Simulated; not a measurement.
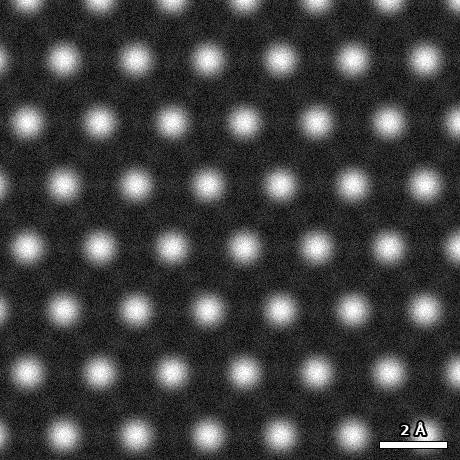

HRTEM-like image of Au (Pm-3m, No. 221) along [111]. Simulated in the weak-phase-object approximation with neutral-atom potentials: 200 kV, Cs = −20 µm, defocus +85 Å (negative is underfocus), defocus spread 12 Å, aperture 1.14 1/Å. Shot noise was added. Atomic positions: the end point of a relaxation with DFT, PBEsol, plane waves (420 eV) with PAW, scalar-relativistic; the starting structure was generated, so it need not be a known form of this composition.

**What point resolution do these settings give, and which lattice spacings pass?**

About 0.9 Å (0.66 |Cs|^(1/4) λ^(3/4) with λ = 0.0251 Å). The spacings that carry visible contrast are {110} at 1.91 Å, {211} at 1.10 Å, {220} at 0.95 Å.

**Do the atom columns appear dark or bright, and why?**

Bright. With negative Cs and overfocus sin χ is positive over the pass band, so the strongest columns (Au) come out brighter than the background.

Timing: the PBEsol relaxation behind this took 3.5 s on 2 threads (processor not recorded). The program was a development build.
